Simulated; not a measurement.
System: HgPd, space group P4/mmm (No. 123) (cell built by us, not taken from a database).

Input file:
```
crystal:
  lattice:
    - [3.0904993012, 0.0, 0.0]
    - [0.0, 3.0904993012, 0.0]
    - [0.0, 0.0, 3.7725453513]
  atoms:
    - { symbol: Hg, position: [0.0, 0.0, 0.0] }
    - { symbol: Pd, position: [0.5, 0.5, 0.5] }
basis:
  ecutwfc: 420
kpoints:
  mp_grid: { grid: [18, 18, 14] }
hamiltonian:
  xc: pbe
scf:
  occupations: { method: fermi_dirac, width: 0.15 }
output:
  forces: true
  stress: true
  eigenvalues: true
elastic:
  mode: relaxed_ion
  amplitude: 0.005
```

Run as:
```bash
dft run input.yaml --threads 1 --pin off --max-ram 2560MiB --backend cpu --events-out ev --progress --plain --runs-dir out
```

Computed with an electronic-structure code: elastic stress-strain coefficients at zero temperature from small strains of the given cell, Voigt order xx yy zz yz xz xy, Cartesian axes of the cell vectors; plane waves with PAW datasets, Γ-centred k mesh. Level: PBE, no spin polarisation.

```tsv
setting	value
wave cutoff	420 eV
k mesh	18×18×14
occupations	Fermi–Dirac
smearing width	0.15 eV
ions	relaxed
strain amplitude	0.005
```

Predict the Young's modulus as a function of direction in the xy, xz and yz planes.

Over all directions E runs from 36 to 108 GPa, a ratio of 3.0, a strong anisotropy. E is 59 GPa along x, 59 GPa along y and 36 GPa along z, and 107 GPa along the body diagonal x + y + z. The Hill averages are K = 115 GPa and G = 30 GPa, Poisson's ratio 0.38; K/G = 3.88, above Pugh's empirical 1.75, a sign of ductile behaviour in a metal.

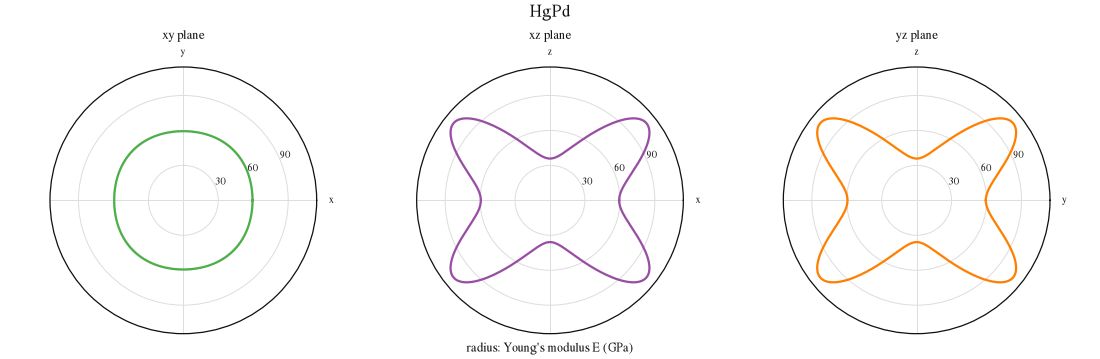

Keep in mind: metal sensitive to the k mesh.

Timing: the PBE elastic-constant run behind this (2 atoms in its input) took 17 min on one thread of Arm Neoverse N1, with a peak memory of 1.1 GiB. The host was shared, and the program was a development build.
